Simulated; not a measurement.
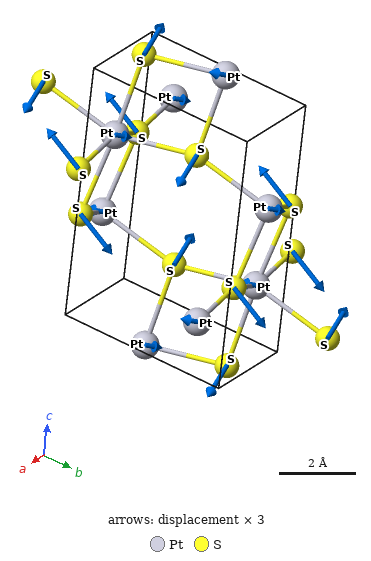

A relaxation of a crystal of PtS$_{2}$ (built on the TiO2-15 type type). The starting structure is drawn; blue arrows show the displacements (the part carried along by the change of the cell is left out), 3 times their true length.

Style: ball-and-stick. Shown: the cell of the calculation, slightly off an axis.

These are results of an electronic-structure code, DFT, PBEsol, plane waves, PAW, not measurements. (plane-wave cutoff 420 eV; k-point mesh 6 × 6 × 4; occupations fermi dirac; smearing width 0.03 eV; no spin polarisation; cell and atoms relaxed; force threshold 0.01 eV/Å; at most 120 steps)

Question: Which element moves most?

Answer: Sulfur: up to 0.46 Å, against 0.18 Å for platinum.

Question: What happened in the run?

Answer: After 16 accepted moves (18 points after the start) the energy has fallen by 0.768 eV per cell of the calculation. Largest force component: 0.91 eV/Å at the start, 0.002 eV/Å at the end. Pressure: 1.54 GPa at the start and 0.00 GPa at the end. The line search rejected the trial step at point 13 of the run, counted from 0. The SCF was repeated once at an unchanged geometry on a basis and grid sized afresh for the cell, which shifted the energy by 1.0 meV per cell of the calculation at most. The largest moves relative to the cell, 0.46 Å, are those of S atoms. Largest moves by element: S 0.46 Å, Pt 0.18 Å. Cell: a = b 4.601 → 4.705 Å (+2.3 %), c 6.579 → 5.717 Å (−13.1 %), α 109.9° → 109.1°, β 109.9° → 109.1°, γ 90.0° → 87.6°. Volume −7.7 %. Near-neighbour distances that change, for instance: S–S 3.394 → 2.701 Å, Pt–S 2.375 → 2.501 Å, Pt–S 2.407 → 2.343 Å, Pt–S 2.324 → 2.370 Å. Bond angles that change, for instance: S–Pt–S 93.5° → 121.9°, S–Pt–S 91.2° → 65.4°, S–Pt–S 104.0° → 95.7°. The space group stays C2/c (No. 15).

The PBEsol relaxation behind this (6 atoms in its input) took 95 s of wall time on 2 threads of Arm Neoverse V1, with a peak memory of 0.48 GiB. Launch command: `dft run input.yaml --threads 2 --pin off --max-ram 2211MiB --backend cpu --events-out ev --progress --plain --runs-dir out`. The host was shared, so the time is rough. The program was a development build.
